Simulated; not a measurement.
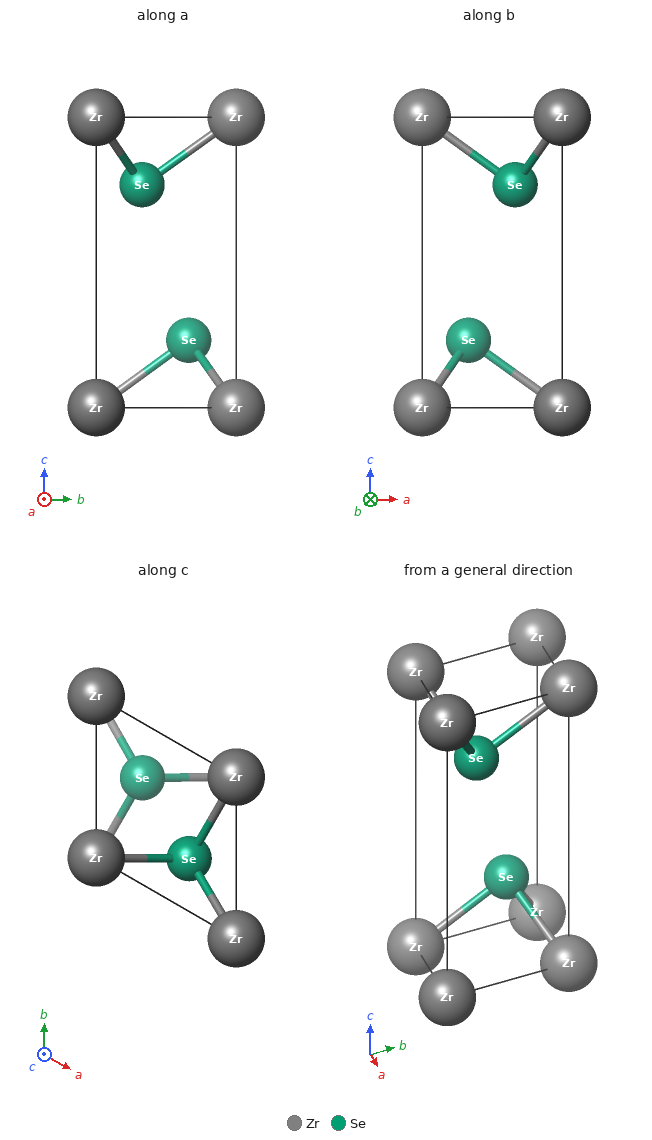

Ball-and-stick representation of a periodic structure, projected along the a axis, along the b axis, along the c axis and from a general direction. The frame is the unit cell; atoms at its boundary are shown with their periodic copies.

Formula?

ZrSe$_{2}$. The cell holds 1 Zr, 2 Se, counting shared atoms by their share.

Describe the environment of the Se atoms.

Three Zr in a trigonal pyramidal arrangement.

What kind of network do the bonds form?

The contacts within bonding distance build ZrSe2 layers parallel to (001).

Which symmetric structure lies closest to this one?

Strictly the space group is Cm (No. 8, within 0.01 Å). It is a distorted form of a primitive hexagonal structure, space group P-3m1 (No. 164) within 0.25 Å: cadmium iodide (CdI₂, 1T) type.

Source of the structure: a structure type known for this compound. The cell was then strained or its atoms displaced on purpose. The program was used for an electronic-structure calculation on it.

Timing: the PBE single point behind this (3 atoms in its input) needed 18 s of wall time on 2 threads of Arm Neoverse V1, with a peak memory of 0.56 GiB. The host was shared, so the time is rough. The program was a development build.
